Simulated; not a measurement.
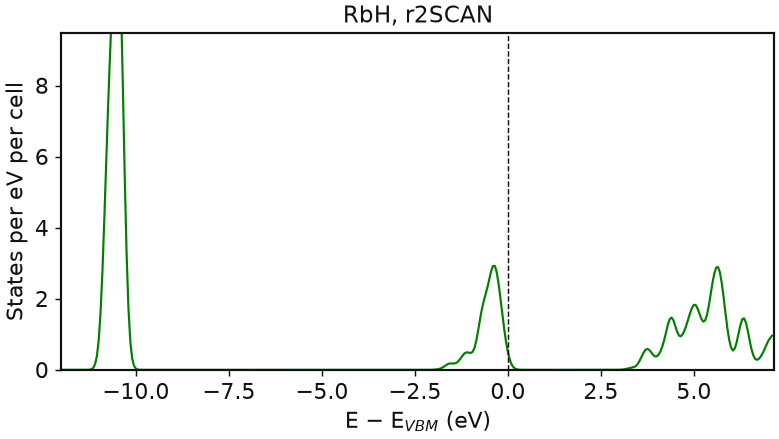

Density of states. Energies are counted from the top of the valence band. The curve is built from the levels of the k mesh with Gaussians 0.3 eV wide, which also blur the band edges.

The material is RbH, space group I4/mmm (No. 139), 2 atoms in the cell, rocksalt type, uniaxial (z) strain +0.5%; a = 4.26 Å, b = 4.26 Å, c = 4.25 Å, α = 60.08°, β = 60.08°, γ = 59.83°.

Computed with an electronic-structure code: DFT, r2SCAN, plane waves, PAW, no spin polarisation, 8×8×8 k mesh.

### Metal or insulator, going by the density of states?

There is a gap; over the k points computed it is 3.32 eV (direct among those points).

### How wide is the upper valence band?

The upper group of valence states starts about 1.8 eV under the valence-band top, with a gap beneath it; it holds about 2 electrons a cell.

The r2SCAN single point behind this (2 atoms in its input) needed 7.8 s of wall time on 2 threads (processor not recorded). The program was a development build.
